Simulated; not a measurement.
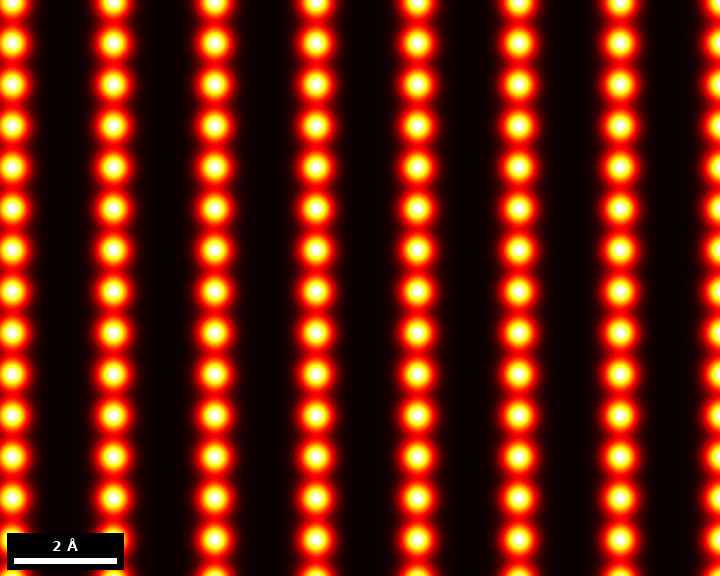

HAADF-like image of Ni (Im-3m, No. 229). Simulated incoherent Z contrast: every atom adds Z^1.8 spread by a probe of 0.50 Å full width; channelling and multiple scattering are left out. The probe carries 15 % of its weight in a tail 2.5 times as wide. Model: the input geometry of an electronic-structure calculation (not necessarily at equilibrium); the starting structure was generated, so it need not be a known form of this composition.

```xyz
2
Lattice="2.7870 0.0000 0.0000 0.0000 2.7870 0.0000 0.0000 0.0000 2.7870" Properties=species:S:1:pos:R:3 pbc="T T T"
Ni    0.0000    0.0000    0.0000
Ni    1.3935    1.3935    1.3935
```

Along which zone axis is the crystal seen: [210], [211], [110] or [001]? (Directions equivalent by symmetry count as one.)

[211]. The projected cells are 1.25 × 1.53 Å, 114° for [210]; 0.80 × 1.97 Å, 90° for [211]; 1.39 × 1.97 Å, 90° for [110]; 1.97 × 1.97 Å, 90° for [001], and the image repeats as the [211] one does.

The HSE06 single point behind this took 80 s (wall time) on 4 threads (processor not recorded). The program was a development build.
